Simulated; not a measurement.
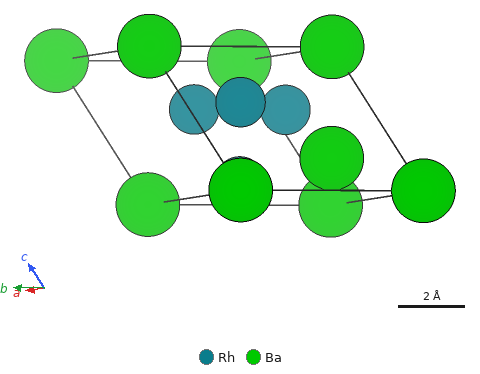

Starting frame of a dynamics run of a 6-atom cell of BaRh2. A spheres-only model of the reduced simulation cell, seen from a free direction. Lengths and directions refer to the drawn axes.

Level of theory: DFT, PAW plane waves, PBE.

Input
```yaml
crystal:
  lattice:
    - [0.0, 3.97468, 3.97468]
    - [3.97468, 0.0, 3.97468]
    - [3.97468, 3.97468, 0.0]
  atoms:
    - { symbol: Rh, position: [0.625, 0.625, 0.625] }
    - { symbol: Rh, position: [0.125, 0.625, 0.625] }
    - { symbol: Rh, position: [0.625, 0.625, 0.125] }
    - { symbol: Rh, position: [0.625, 0.125, 0.625] }
    - { symbol: Ba, position: [0.0, 0.0, 0.0] }
    - { symbol: Ba, position: [0.25, 0.25, 0.25] }
kpoints:
  mp_grid: { grid: [3, 3, 3] }
magnetization:
  spin_polarized: false
scf:
  occupations: { method: gaussian, width: 0.1 }
hamiltonian:
  pseudopotentials: { kind: paw }
  xc: pbe
basis:
  ecutwfc: 420
md:
  timestep: 1.0
  n_steps: 20
  ensemble: nvt_langevin
  temperature: 300.0
  initial_velocities: maxwell_boltzmann
  seed: 975737
```

Run as
```bash
dft run input.yaml --threads 2 --pin off --max-ram 2560MiB --backend cpu --events-out ev --progress --plain --runs-dir out
```

What does the trajectory do?

Answer. Over the second half the temperature averages 349 K (spread ±46 K). The potential energy in the second half lies on average 1.0 meV per atom above the first frame. Root-mean-square distances from the starting positions over the second half, with the common drift of all atoms taken out: Rh 0.04 Å, Ba 0.03 Å. The run lasts only 20 fs, too short to tell vibration from diffusion.

Along the run:

```
time (fs)  potential energy (meV/atom)  T (K)
      0.0                          0.0    250
      2.0                          0.0    248
      4.0                          0.1    292
      6.0                          0.1    296
      8.0                          0.2    285
     10.0                          0.4    289
     12.0                          0.6    305
     14.0                          0.8    314
     16.0                          1.1    359
     18.0                          1.4    376
     20.0                          2.0    412
```

The paths of the atoms, magnified 5 times:

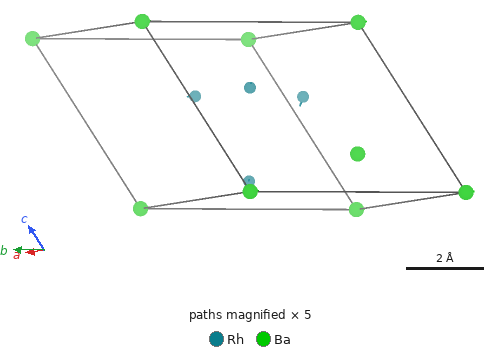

Limits of the set-up: the k-point mesh is coarse for a cell with partly filled bands.

Run time: the run behind this (6 atoms in its input) took 85 s on 2 threads (processor not recorded). The program was a development build.
